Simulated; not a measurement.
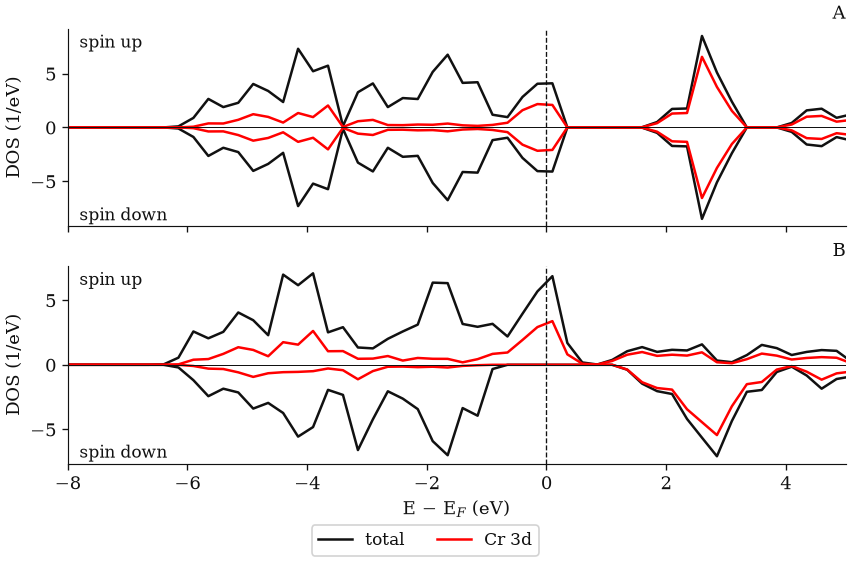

Spin-resolved densities of states of BaCrO₃, space group Pm-3m (No. 221), 10 atoms in the cell, in two magnetic states on the same cell (spin down negative; each from its own Fermi level). Method: DFT with r2SCAN, PAW plane waves, spin-polarised, 5×5×5 k mesh, 500 eV cutoff, Fermi-Dirac smearing of 0.1 eV.

Q: Which panel is which state: ferromagnetic and antiferromagnetic?

A: A is antiferromagnetic (net moment 0.0 μB, local moments 4.3 μB in all, metal); B is ferromagnetic (net moment 4.0 μB, local moments 4.5 μB in all, half-metal). Unequal spin channels mark a net moment; equal ones mean that moments cancel or are absent.

Q: Which of these states is lowest in energy?

A: The two lowest lie within 5 meV an atom, the ferromagnetic one lower, which is too close to call at this level.

The structure was built from a prototype or by substitution, so it need not be a known phase.

Of two timed runs behind this (inputs of 10 atoms), the shorter took 52 s of wall time and the longer 57 s, on 2 threads (processor not recorded). The program was a development build.
